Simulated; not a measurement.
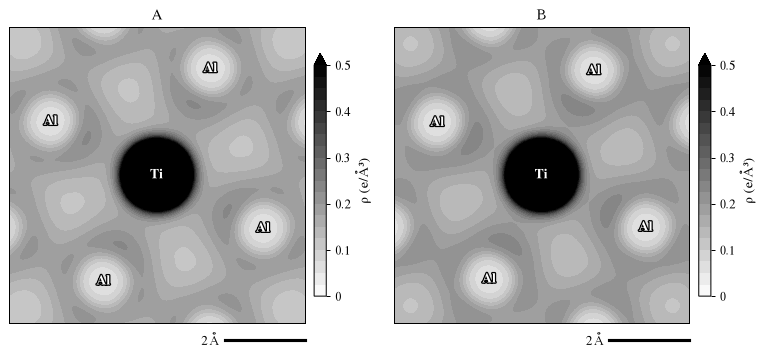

Ti$_{3}$Al$_{2}$. The valence electron density of two cells that differ in size, on the (001) plane of each (indices in the axes of the calculation cell), at one length scale and on one colour scale; one has 16.9 and the other 18.1 Å³ an atom.

Theory: DFT PBE, scalar-relativistic, plane waves, PAW.

In a PAW calculation such maps are meaningful between the atoms, not at the nuclei.

The larger cell:

```
Ti Al
1.0
     6.69118    0.00000    0.00000
     0.00000    6.69118    0.00000
     0.00000    0.00000    4.03743
Ti Al
6 4
Cartesian
  0.0000 0.0000 0.0000
  3.3456 3.3456 2.0187
  6.0101 2.0084 2.0187
  0.6811 4.6828 2.0187
  4.6828 6.0101 2.0187
  2.0084 0.6811 2.0187
  5.3554 4.0371 0.0000
  1.3358 2.6541 0.0000
  4.0371 1.3358 0.0000
  2.6541 5.3554 0.0000
```

The smaller cell: a = 6.543 Å, b = 6.543 Å, c = 3.953 Å, α = 90.00°, β = 90.00°, γ = 90.00°.

> Which is the denser cell? Describe the effect of the change.

Panel B is the smaller cell, by 6 % in volume. From the larger cell to the smaller, one Ti–Al contact goes from 2.97 to 2.91 Å, and the density at its midpoint from 0.19 to 0.2 e/Å³; the pressure goes from −9 to −3.1 GPa.

Of two timed runs behind this (PBE fixed-volume relaxation; inputs of 10 atoms), the shorter took 4.4 min of wall time and the longer 4.8 min, on one thread of Intel Xeon at 2.5 GHz (Skylake/Cascade Lake). The hosts were shared with other jobs. The program was a development build.
